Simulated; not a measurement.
Scan of the k-point mesh.
LaSb (Fm-3m, 2 atoms in the cell); the program, DFT, PBE, all-electron LAPW, scalar-relativistic; cutoff 172.16 eV, Fermi–Dirac smearing of 0.03 eV.
ΔE is the free energy less its value at the densest setting, 15×15×15.
Dashed lines or grey bands mark the tolerance: 1 meV/atom and 0.1 GPa.
Values: 3×3×3, 6×6×6, 8×8×8 and 15×15×15.

How do the results converge (to 1 meV/atom and 0.1 GPa)?

Answer. The free energy is within 1 meV/atom of the densest setting's value from 8×8×8 on. It is off by 88 meV/atom at 3×3×3 and 2.8 meV/atom at 6×6×6 (always above it). The pressure is within 0.1 GPa of the densest setting's value from 6×6×6 on. It is 0.16 GPa at 3×3×3 and −0.01 GPa at 15×15×15.

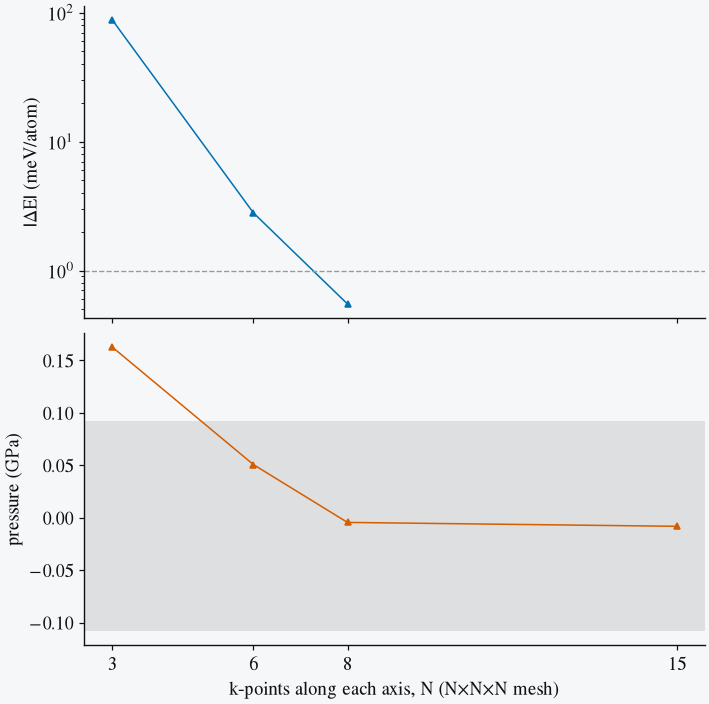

Cost: 4 timed runs behind this (inputs of 2 atoms) took 2.8 to 30 s of wall time each, on one thread (processor not recorded). The program was a development build.
